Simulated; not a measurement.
```
CELL_PARAMETERS angstrom
2.69811 -0.03673 0.00000
-1.31722 2.35504 0.00000
0.00000 0.00000 27.69393
ATOMIC_POSITIONS crystal
Si 0.00000 0.00000 0.28887
O 0.66667 0.33334 0.25581
O 0.33333 0.66666 0.32194
```

A structure generated by program, which may or may not match a known phase.

All numbers below come from DFT PBE, scalar-relativistic, plane waves, PAW.

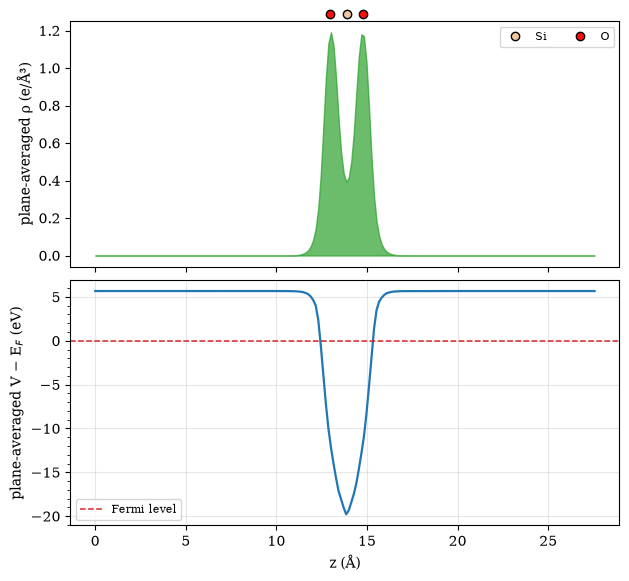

SiO₂. Plane average of the electrostatic potential energy of an electron and of the valence pseudo-density across the slab. Circles mark the heights of the atoms.

Core electrons are frozen (PAW), and the valence fields are smoothed inside the atomic spheres.

How far above the Fermi level of the calculation is the vacuum level?

5.7 eV. The slab has a gap, so the Fermi level lies inside it and this isn't a work function in the metallic sense.

What are the slab's thickness and the vacuum gap?

The outermost nuclei are 1.8 Å apart, in 3 atomic planes; the empty part of the cell is 25.9 Å wide.

The PBE cell relaxation behind this (3 atoms in its input) took 14 s on one thread of AMD EPYC 9R45 (Zen 5), with a peak memory of 0.53 GiB. The host was shared, so the time is rough. The program was a development build.
